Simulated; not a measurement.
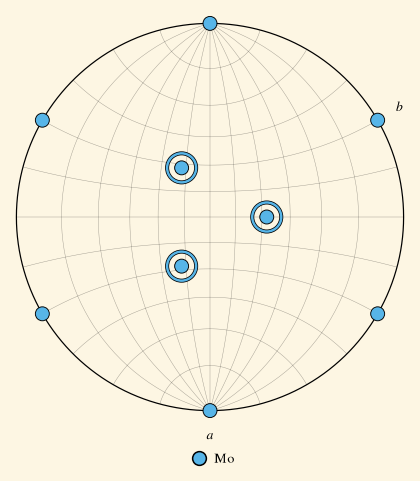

Crystal: Mo, the end point of a relaxation with the program, DFT r2SCAN, scalar-relativistic, plane waves, PAW; the starting structure was generated, so it need not be a known form of this composition. Directions from one molybdenum atom at (1/3, 2/3, 1/4) to its bonded neighbours, in stereographic projection down c (filled: above the plane of the page or in it, open: below). All values are computed from the atomic coordinates in the standard setting (tolerance 0.002 Å).

Neighbours are counted up to 3.06 Å for Mo.

```yaml
crystal:
  lattice:
    - [2.73653, 0.00000, 0.00000]
    - [-1.36827, 2.36991, 0.00000]
    - [0.00000, 0.00000, 4.92632]
  atoms:
    - { symbol: Mo, position: [0.33333, 0.66667, 0.25000] }
    - { symbol: Mo, position: [0.66667, 0.33333, 0.75000] }
```

How many neighbours are there, and at what angles?

Answer. 12: 6 Mo at 2.74 Å, 6 Mo at 2.93 Å. Angles between bonds: 56° (6×), 60° (6×), 62° (12×), 90° (12×), 115° (3×), 118° (12×), 120° (6×), 149° (6×), 180° (3×).

What is the site's symmetry in the crystal?

Answer. Point group -6m2 (D3h), order 12: one −6 axis, three twofold axes, four mirror planes. In No. 194, P6₃/mmc this is Wyckoff position 2c.

Cost: the r2SCAN cell relaxation behind this (2 atoms in its input) took 85 s (wall time) on one thread (processor not recorded). The program was a development build.
